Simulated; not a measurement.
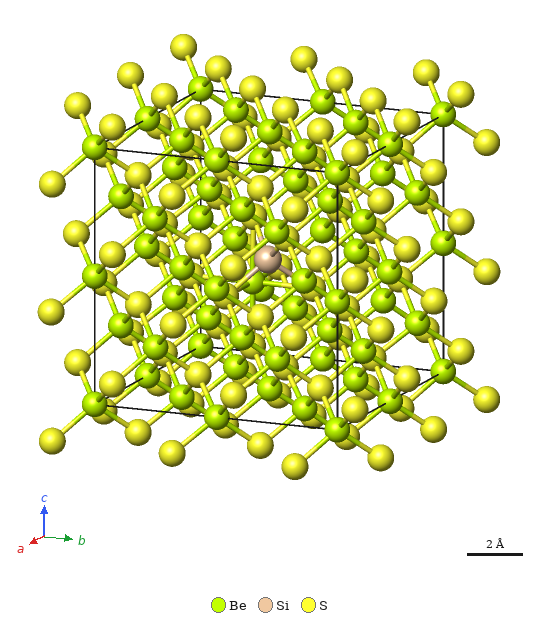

*The structure as given in the input (ball-and-stick view of the cell of the calculation, seen slightly off an axis; bonded neighbours outside the cell are drawn too).*

# Run report: Be32SiS32, geometry relaxation (part 1 of 2)

The run: geometry relaxation of Be32SiS32 (defect cell, 65 atoms in the cell). Method and program: DFT, PBEsol, PAW, plane waves.

Output:
```
Pseudopotentials: kind: paw
Functional definition: PBEsol
  exchange = pbesol_x
  correlation = pbesol_c
Crystal: 65 atoms, lattice volume = 905.914 Å³
Basis set: ecut = 420 eV, 17773 PW (Γ), exchange–correlation on 144×144×144 points (8 copies of the dense FFT grid, shifted against one another)
Bands: 195, of which v1, the nominal top of the filled ones, is band 130 counted from 1 (129 counted from 0)
Symmetry: 1 space group operations
k-points: 1
Non-local potential: Be, projectors of the file, l = 0: 2, l = 1: 2, l = 2: 1
Non-local potential: Si, projectors of the file, l = 0: 2, l = 1: 2, l = 2: 2
Non-local potential: S, projectors of the file, l = 0: 2, l = 1: 2, l = 2: 2
PAW form: soft (Blöchl's): semilocal exchange-correlation on the pseudo side does not see the compensation charge
PAW frozen core: Be, regenerated for the run's functional, and the local potential with it (the file was generated under x = pbe(κ = 0.804, μ = 0.2195149727645171), c = pbe(β = 0.06672455060314922))
PAW frozen core: Si, regenerated for the run's functional, and the local potential with it (the file was generated under x = pbe(κ = 0.804, μ = 0.2195149727645171), c = pbe(β = 0.06672455060314922))
PAW frozen core: S, regenerated for the run's functional, and the local potential with it (the file was generated under x = pbe(κ = 0.804, μ = 0.2195149727645171), c = pbe(β = 0.06672455060314922))
PAW one-centre angular grid: Be, 110 points (default); XC on 64 Gauss nodes
PAW one-centre angular grid: Si, 110 points (default); XC on 64 Gauss nodes
PAW one-centre angular grid: S, 110 points (default); XC on 64 Gauss nodes
Initial density: superposition of atomic densities (neutral atoms: chi_scale 0, normalization atom), corrected by the library's trained network
Initial wavefunctions: pseudopotential atomic-orbital guess
Functional: x = pbesol(κ = 0.804, μ = 0.12345679012345678), c = pbesol(β = 0.046)
SCF iter   1: F=—  HF=-31888.859346 eV  |F-HF|=—  |Δ(HF+E_count)|=         —  Δρ=9.93e-3  dr2=2.47e0  ethr=1.77e-3  ⟨swp⟩=9.0  Hψ=1026  notcnv=0  defer=42
preconditioner: auto → Resta (q_TF=auto, 2.216 Å⁻¹)  ε∞=4.3  [insulator: Δε(μ)=0.110 eV  Ē_g=10.972 eV  σ=0.010 eV  W_gap=0.99  n_scr=170 (ndim 8)  ℏωp=19.9 eV  f_vac=0.000  D(μ)=1.66/eV (n_scr^D=0)  ε∞_Penn≈4.3]
SCF iter   2: F=—  HF=-31888.539217 eV  |F-HF|=—  |Δ(HF+E_count)|=   3.20e-1  Δρ=6.81e-3  dr2=1.45e0  ethr=9.49e-4  ⟨swp⟩=3.0  Hψ=241  notcnv=0  defer=57
SCF iter   3: F=—  HF=-31888.408889 eV  |F-HF|=—  |Δ(HF+E_count)|=   1.30e-1  Δρ=4.40e-3  dr2=5.10e-1  ethr=5.57e-4  ⟨swp⟩=2.0  Hψ=148  notcnv=0  defer=57
SCF iter   4: F=—  HF=-31888.375551 eV  |F-HF|=—  |Δ(HF+E_count)|=   3.33e-2  Δρ=2.24e-3  dr2=1.12e-1  ethr=1.96e-4  ⟨swp⟩=2.0  Hψ=145  notcnv=0  defer=57
SCF iter   5: F=—  HF=-31888.369918 eV  |F-HF|=—  |Δ(HF+E_count)|=   5.63e-3  Δρ=9.31e-4  dr2=1.50e-2  ethr=4.31e-5  ⟨swp⟩=1.0  Hψ=225  notcnv=0  defer=57
SCF iter   6: F=—  HF=-31888.368284 eV  |F-HF|=—  |Δ(HF+E_count)|=   1.63e-3  Δρ=5.63e-4  dr2=5.94e-3  ethr=5.77e-6  ⟨swp⟩=2.0  Hψ=146  notcnv=0  defer=57
SCF iter   7: F=—  HF=-31888.367698 eV  |F-HF|=—  |Δ(HF+E_count)|=   5.86e-4  Δρ=1.68e-4  dr2=5.71e-4  ethr=2.29e-6  ⟨swp⟩=2.0  Hψ=141  notcnv=0  defer=57
SCF iter   8: F=—  HF=-31888.367734 eV  |F-HF|=—  |Δ(HF+E_count)|=   3.62e-5  Δρ=1.73e-4  dr2=8.68e-4  ethr=2.20e-7  ⟨swp⟩=2.0  Hψ=237  notcnv=0  defer=57
SCF iter   9: F=-31888.367703 eV  HF=-31888.367704 eV  |F-HF|=8.90e-7  |Δ(HF+E_count)|=   3.01e-5  Δρ=1.51e-5  dr2=3.68e-6  ethr=8.65e-9  ⟨swp⟩=15.0  Hψ=1275  notcnv=0
SCF 1 converged in 9 iterations: F = -31888.367703 eV  dr2 = 3.68e-6
  greatest PAW one-centre occupation: 0.854 electrons in one spin orbital (limit 2), on the S atom at site 51 (counted from 0), in its partial waves of l = 0
relax step   1: F+E_penalty+E_count = -31888.36770327 eV  Δ(F+E_penalty+E_count) = +0.000e0 eV  max|allowed force component| = 2.531e0 eV/Å  Δτ_max = 0.0000 Å  (9 SCF iters, dr2 threshold 2.25e-5 eV, accepted)
Initial density: handed on by an earlier stage of this run
Initial wavefunctions: those handed on with the density
iter 1 solved again at ethr=2.59e-4 eV; its pass at ethr=3.10e-3 eV (dr2=6.74e-1 eV) is discarded
SCF iter   1: F=—  HF=-31890.077789 eV  |F-HF|=—  |Δ(HF+E_count)|=         —  Δρ=6.93e-3  dr2=6.62e-1  ethr=2.59e-4  ⟨swp⟩=1.0  Hψ=706  notcnv=0  defer=57
preconditioner: auto → Resta (q_TF=auto, 2.216 Å⁻¹)  ε∞=4.3  [insulator: Δε(μ)=0.116 eV  Ē_g=11.006 eV  σ=0.010 eV  W_gap=0.99  n_scr=170 (ndim 8)  ℏωp=19.9 eV  f_vac=0.000  D(μ)=1.22/eV (n_scr^D=0)  ε∞_Penn≈4.3]
SCF iter   2: F=—  HF=-31889.973463 eV  |F-HF|=—  |Δ(HF+E_count)|=   1.04e-1  Δρ=3.47e-3  dr2=1.62e-1  ethr=2.55e-4  ⟨swp⟩=2.0  Hψ=148  notcnv=0  defer=57
SCF iter   3: F=—  HF=-31889.953296 eV  |F-HF|=—  |Δ(HF+E_count)|=   2.02e-2  Δρ=1.88e-3  dr2=5.92e-2  ethr=6.24e-5  ⟨swp⟩=3.0  Hψ=245  notcnv=0  defer=57
SCF iter   4: F=—  HF=-31889.946843 eV  |F-HF|=—  |Δ(HF+E_count)|=   6.45e-3  Δρ=5.11e-4  dr2=5.82e-3  ethr=2.28e-5  ⟨swp⟩=2.0  Hψ=205  notcnv=0  defer=57
SCF iter   5: F=—  HF=-31889.946472 eV  |F-HF|=—  |Δ(HF+E_count)|=   3.71e-4  Δρ=1.64e-4  dr2=5.35e-4  ethr=2.24e-6  ⟨swp⟩=2.0  Hψ=140  notcnv=0  defer=57
SCF iter   6: F=-31889.946405 eV  HF=-31889.946433 eV  |F-HF|=2.80e-5  |Δ(HF+E_count)|=   3.95e-5  Δρ=4.98e-5  dr2=4.96e-5  ethr=3.85e-8  ⟨swp⟩=12.0  Hψ=1170  notcnv=0
SCF 2 converged in 6 iterations: F = -31889.946405 eV  dr2 = 4.96e-5
  greatest PAW one-centre occupation: 0.854 electrons in one spin orbital (limit 2), on the S atom at site 42 (counted from 0), in its partial waves of l = 0
relax step   2: F+E_penalty+E_count = -31889.94640460 eV  Δ(F+E_penalty+E_count) = -1.579e0 eV  max|allowed force component| = 2.151e0 eV/Å  Δτ_max = 0.1642 Å  (6 SCF iters, dr2 threshold 1.00e-4 eV, accepted)
preconditioner: auto → Resta (q_TF=auto, 2.216 Å⁻¹)  ε∞=4.3  [insulator: Δε(μ)=0.371 eV  Ē_g=10.996 eV  σ=0.010 eV  W_gap=1.00  n_scr=170 (ndim 8)  ℏωp=19.9 eV  f_vac=0.000  D(μ)=0.00/eV (n_scr^D=0)  ε∞_Penn≈4.3]
relax step   3: F+E_penalty+E_count = -31891.03520657 eV  Δ(F+E_penalty+E_count) = -1.089e0 eV  max|allowed force component| = 9.381e-1 eV/Å  Δτ_max = 0.1991 Å  (5 SCF iters, dr2 threshold 1.00e-4 eV, accepted)
preconditioner: auto → Resta (q_TF=auto, 2.216 Å⁻¹)  ε∞=4.3  [insulator: Δε(μ)=0.722 eV  Ē_g=10.992 eV  σ=0.010 eV  W_gap=1.00  n_scr=170 (ndim 8)  ℏωp=19.9 eV  f_vac=0.000  D(μ)=0.00/eV (n_scr^D=0)  ε∞_Penn≈4.3]
relax step   4: F+E_penalty+E_count = -31891.60224301 eV  Δ(F+E_penalty+E_count) = -5.670e-1 eV  max|allowed force component| = 7.239e-1 eV/Å  Δτ_max = 0.1957 Å  (5 SCF iters, dr2 threshold 1.00e-4 eV, accepted)
preconditioner: auto → Resta (q_TF=auto, 2.216 Å⁻¹)  ε∞=4.3  [insulator: Δε(μ)=0.848 eV  Ē_g=10.991 eV  σ=0.010 eV  W_gap=1.00  n_scr=170 (ndim 8)  ℏωp=19.9 eV  f_vac=0.000  D(μ)=0.00/eV (n_scr^D=0)  ε∞_Penn≈4.3]
relax step   5: F+E_penalty+E_count = -31891.94020491 eV  Δ(F+E_penalty+E_count) = -3.380e-1 eV  max|allowed force component| = 6.247e-1 eV/Å  Δτ_max = 0.2000 Å  (5 SCF iters, dr2 threshold 9.97e-5 eV, accepted)
preconditioner: auto → Resta (q_TF=auto, 2.216 Å⁻¹)  ε∞=4.3  [insulator: Δε(μ)=1.001 eV  Ē_g=10.998 eV  σ=0.010 eV  W_gap=1.00  n_scr=170 (ndim 8)  ℏωp=19.9 eV  f_vac=0.000  D(μ)=0.00/eV (n_scr^D=0)  ε∞_Penn≈4.3]
relax step   6: F+E_penalty+E_count = -31892.16941484 eV  Δ(F+E_penalty+E_count) = -2.292e-1 eV  max|allowed force component| = 2.554e-1 eV/Å  Δτ_max = 0.1946 Å  (5 SCF iters, dr2 threshold 1.00e-4 eV, accepted)
preconditioner: auto → Resta (q_TF=auto, 2.216 Å⁻¹)  ε∞=4.3  [insulator: Δε(μ)=0.758 eV  Ē_g=11.000 eV  σ=0.010 eV  W_gap=1.00  n_scr=170 (ndim 8)  ℏωp=19.9 eV  f_vac=0.000  D(μ)=0.00/eV (n_scr^D=0)  ε∞_Penn≈4.3]
relax step   7: F+E_penalty+E_count = -31892.14508654 eV  Δ(F+E_penalty+E_count) = +2.433e-2 eV  max|allowed force component| = 4.612e-1 eV/Å  Δτ_max = 0.2000 Å  (6 SCF iters, dr2 threshold 1.09e-5 eV, rejected (line search))
preconditioner: auto → Resta (q_TF=auto, 2.216 Å⁻¹)  ε∞=4.3  [insulator: Δε(μ)=0.878 eV  Ē_g=11.000 eV  σ=0.010 eV  W_gap=1.00  n_scr=170 (ndim 8)  ℏωp=19.9 eV  f_vac=0.000  D(μ)=0.00/eV (n_scr^D=0)  ε∞_Penn≈4.3]
relax step   8: F+E_penalty+E_count = -31892.20438376 eV  Δ(F+E_penalty+E_count) = -3.497e-2 eV  max|allowed force component| = 7.997e-2 eV/Å  Δτ_max = 0.0990 Å  (7 SCF iters, accepted)
preconditioner: auto → Resta (q_TF=auto, 2.216 Å⁻¹)  ε∞=4.3  [insulator: Δε(μ)=0.856 eV  Ē_g=11.001 eV  σ=0.010 eV  W_gap=1.00  n_scr=170 (ndim 8)  ℏωp=19.9 eV  f_vac=0.000  D(μ)=0.00/eV (n_scr^D=0)  ε∞_Penn≈4.3]
relax step   9: F+E_penalty+E_count = -31892.20774278 eV  Δ(F+E_penalty+E_count) = -3.359e-3 eV  max|allowed force component| = 5.569e-2 eV/Å  Δτ_max = 0.0351 Å  (6 SCF iters, accepted)
preconditioner: auto → Resta (q_TF=auto, 2.216 Å⁻¹)  ε∞=4.3  [insulator: Δε(μ)=0.826 eV  Ē_g=11.004 eV  σ=0.010 eV  W_gap=1.00  n_scr=170 (ndim 8)  ℏωp=19.9 eV  f_vac=0.000  D(μ)=0.00/eV (n_scr^D=0)  ε∞_Penn≈4.3]
relax step  10: F+E_penalty+E_count = -31892.21002322 eV  Δ(F+E_penalty+E_count) = -2.280e-3 eV  max|allowed force component| = 8.090e-2 eV/Å  Δτ_max = 0.0483 Å  (6 SCF iters, accepted)
preconditioner: auto → Resta (q_TF=auto, 2.216 Å⁻¹)  ε∞=4.3  [insulator: Δε(μ)=0.818 eV  Ē_g=11.003 eV  σ=0.010 eV  W_gap=1.00  n_scr=170 (ndim 8)  ℏωp=19.9 eV  f_vac=0.000  D(μ)=0.00/eV (n_scr^D=0)  ε∞_Penn≈4.3]
SCF iter   4: F=-31892.212808 eV  HF=-31892.212808 eV  |F-HF|=6.09e-8  |Δ(HF+E_count)|=   1.14e-6  Δρ=7.16e-6  dr2=4.59e-7  ethr=1.22e-9  ⟨swp⟩=11.0  Hψ=985  notcnv=0
SCF 11 converged in 4 iterations: F = -31892.212808 eV  dr2 = 4.59e-7
  greatest PAW one-centre occupation: 0.856 electrons in one spin orbital (limit 2), on the S atom at site 42 (counted from 0), in its partial waves of l = 0
relax step  11: F+E_penalty+E_count = -31892.21280764 eV  Δ(F+E_penalty+E_count) = -2.784e-3 eV  max|allowed force component| = 3.770e-2 eV/Å  Δτ_max = 0.0143 Å  (4 SCF iters, dr2 threshold 3.17e-6 eV, accepted)
SCF iter   1: F=—  HF=-31892.220142 eV  |F-HF|=—  |Δ(HF+E_count)|=         —  Δρ=1.51e-3  dr2=3.44e-2  ethr=5.11e-5  ⟨swp⟩=4.0  Hψ=380  notcnv=0  defer=60
preconditioner: auto → Resta (q_TF=auto, 2.216 Å⁻¹)  ε∞=4.3  [insulator: Δε(μ)=0.746 eV  Ē_g=11.006 eV  σ=0.010 eV  W_gap=1.00  n_scr=170 (ndim 8)  ℏωp=19.9 eV  f_vac=0.000  D(μ)=0.00/eV (n_scr^D=0)  ε∞_Penn≈4.3]
SCF iter   2: F=—  HF=-31892.212852 eV  |F-HF|=—  |Δ(HF+E_count)|=   7.29e-3  Δρ=6.27e-4  dr2=3.92e-3  ethr=1.32e-5  ⟨swp⟩=3.0  Hψ=237  notcnv=0  defer=60
SCF iter   3: F=—  HF=-31892.211901 eV  |F-HF|=—  |Δ(HF+E_count)|=   9.51e-4  Δρ=1.79e-4  dr2=2.69e-4  ethr=1.51e-6  ⟨swp⟩=2.0  Hψ=234  notcnv=0  defer=60
SCF iter   4: F=—  HF=-31892.211820 eV  |F-HF|=—  |Δ(HF+E_count)|=   8.08e-5  Δρ=3.27e-5  dr2=1.47e-5  ethr=1.04e-7  ⟨swp⟩=2.0  Hψ=234  notcnv=0  defer=60
SCF iter   5: F=—  HF=-31892.211821 eV  |F-HF|=—  |Δ(HF+E_count)|=   1.19e-6  Δρ=8.17e-6  dr2=9.30e-7  ethr=5.66e-9  ⟨swp⟩=2.0  Hψ=234  notcnv=0  defer=60
SCF iter   6: F=—  HF=-31892.211821 eV  |F-HF|=—  |Δ(HF+E_count)|=   6.48e-8  Δρ=2.58e-6  dr2=1.21e-7  ethr=3.85e-11  ⟨swp⟩=12.0  Hψ=1068  notcnv=0
SCF iter   7: F=-31892.211821 eV  HF=-31892.211821 eV  |F-HF|=2.26e-9  |Δ(HF+E_count)|=   7.61e-9  Δρ=5.90e-7  dr2=6.53e-9  ethr=3.85e-11  ⟨swp⟩=4.0  Hψ=464  notcnv=0
SCF 12 converged in 7 iterations: F = -31892.211821 eV  dr2 = 6.53e-9
  greatest PAW one-centre occupation: 0.855 electrons in one spin orbital (limit 2), on the S atom at site 61 (counted from 0), in its partial waves of l = 0
relax step  12: F+E_penalty+E_count = -31892.21182113 eV  Δ(F+E_penalty+E_count) = +9.865e-4 eV  max|allowed force component| = 5.150e-2 eV/Å  Δτ_max = 0.0559 Å  (7 SCF iters, rejected (line search))
SCF iter   1: F=—  HF=-31892.215984 eV  |F-HF|=—  |Δ(HF+E_count)|=         —  Δρ=7.76e-4  dr2=8.03e-3  ethr=4.34e-5  ⟨swp⟩=3.0  Hψ=373  notcnv=0  defer=60
preconditioner: auto → Resta (q_TF=auto, 2.216 Å⁻¹)  ε∞=4.3  [insulator: Δε(μ)=0.797 eV  Ē_g=11.004 eV  σ=0.010 eV  W_gap=1.00  n_scr=170 (ndim 8)  ℏωp=19.9 eV  f_vac=0.000  D(μ)=0.00/eV (n_scr^D=0)  ε∞_Penn≈4.3]
SCF iter   2: F=—  HF=-31892.214276 eV  |F-HF|=—  |Δ(HF+E_count)|=   1.71e-3  Δρ=3.47e-4  dr2=1.12e-3  ethr=3.09e-6  ⟨swp⟩=2.0  Hψ=228  notcnv=0  defer=60
SCF iter   3: F=—  HF=-31892.214006 eV  |F-HF|=—  |Δ(HF+E_count)|=   2.70e-4  Δρ=8.37e-5  dr2=5.56e-5  ethr=4.29e-7  ⟨swp⟩=2.0  Hψ=233  notcnv=0  defer=60
SCF iter   4: F=—  HF=-31892.214014 eV  |F-HF|=—  |Δ(HF+E_count)|=   8.66e-6  Δρ=1.49e-5  dr2=2.84e-6  ethr=2.14e-8  ⟨swp⟩=2.0  Hψ=233  notcnv=0  defer=60
SCF iter   5: F=—  HF=-31892.214014 eV  |F-HF|=—  |Δ(HF+E_count)|=   1.37e-7  Δρ=3.69e-6  dr2=1.77e-7  ethr=1.09e-9  ⟨swp⟩=2.0  Hψ=234  notcnv=0  defer=60
SCF iter   6: F=-31892.214014 eV  HF=-31892.214014 eV  |F-HF|=1.38e-8  |Δ(HF+E_count)|=   2.09e-8  Δρ=1.12e-6  dr2=2.72e-8  ethr=3.85e-11  ⟨swp⟩=11.0  Hψ=936  notcnv=0
SCF 13 converged in 6 iterations: F = -31892.214014 eV  dr2 = 2.72e-8
  greatest PAW one-centre occupation: 0.855 electrons in one spin orbital (limit 2), on the S atom at site 42 (counted from 0), in its partial waves of l = 0
relax step  13: F+E_penalty+E_count = -31892.21401423 eV  Δ(F+E_penalty+E_count) = -1.207e-3 eV  max|allowed force component| = 1.117e-2 eV/Å  Δτ_max = 0.0251 Å  (6 SCF iters, accepted)
```

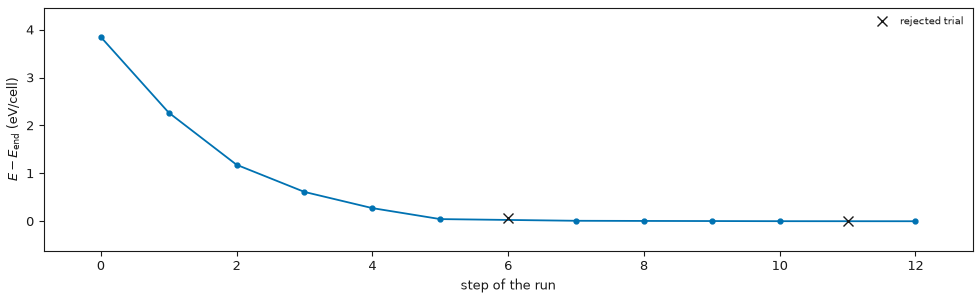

*Progress of the relaxation, step by step (the first geometry is step 0 here and step 1 in the log).*

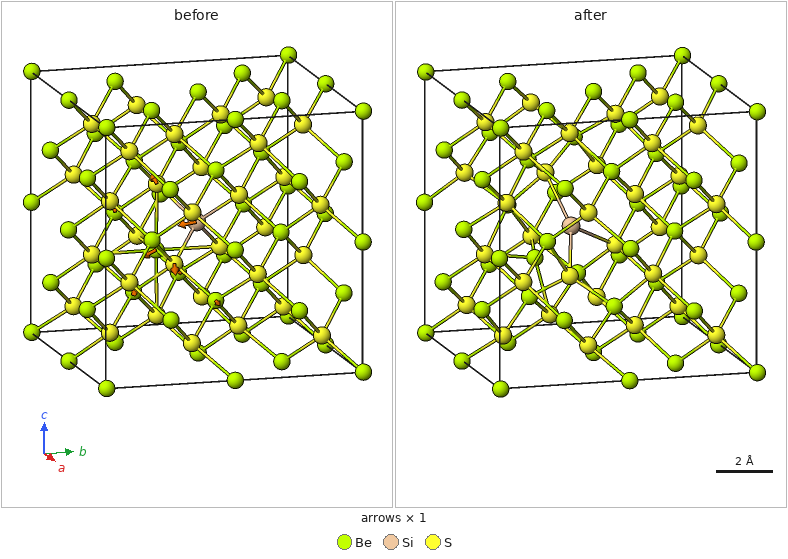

*Before (left) and after (right) the relaxation, at one scale (ball-and-stick view of the cell of the calculation (origin shifted), seen slightly off an axis). The orange arrows give the displacements, at true length.*

Si33 moves most: 0.73 Å. Largest moves by element: Si 0.73 Å, Be 0.67 Å, S 0.54 Å. The cell stays as it was. Among the contacts that change: Be32–S62 2.409 → 3.159 Å, Be32–S43 2.443 → 3.159 Å, Si33–S41 2.094 → 2.773 Å, Be32–S52 2.402 → 2.974 Å. Near contacts open: Si33–S41 (2.09 → 2.77 Å). Among the angles that change: S43–Si33–S62 112.3° → 151.4°, Be28–S62–Si33 110.9° → 87.0°, Be9–S43–Si33 108.7° → 86.9°. After 12 geometry steps the energy has fallen by 3.846 eV per cell of the calculation. The largest force component goes from 2.5 to 0.011 eV/Å. The line search rejected the trial steps at points 6, 11 (counted from 0) and went back. (Atoms are counted from 1 in the order of the input.)

```
SCF converged after 6 iterations
Free energy (F): -31892.214014 eV
Harris-Foulkes:  -31892.214014 eV  (|F-HF|=1.38e-8)
Internal energy: -31892.214014 eV  (E = F + TS)
E sigma→0 (E₀):  -31892.214014 eV
Fermi energy:    8.564598 eV
--- Per-component energies (eV) ---
  E_band       = 102.023723
  E_kinetic    = 4160.759433
  E_local      = -3633.480185  (includes V_loc(G=0)·N_el)
  E_nonlocal   = 1083.928765
  E_hartree    = 1117.288515
  E_xc         = -3779.208592
  E_vxc        = -3536.894190  (∫ρ·V_xc dr)
  E_paw        = -21026.378473  (= ΣΔE_a)
  E_vpaw       = -206.867628  (= ΣTr[D̂ρ^β])
  E_aug_tail   = 0.000047  (compensation charges beyond the density's cutoff)
  E_ewald      = -9817.442465
  E_core_change = 2.318941  (= ΣΔE_core)
  E_smearing   = -0.000000  (= −TS)
  E_closure    = -0.000000  (closes the sum)
  Σ components = -31892.214014   (vs F -31892.214014, Δ=0.00e0)
```

Cost: the PBEsol relaxation behind this (65 atoms in its input) took 55 s on 8 threads of Intel Xeon Platinum 8488C. Launch command: `dft run in.yaml --threads 8 --pin off --max-ram 13300MiB --runs-dir r --events-out ev --progress --plain`. The host was shared with other jobs. The program was a development build.
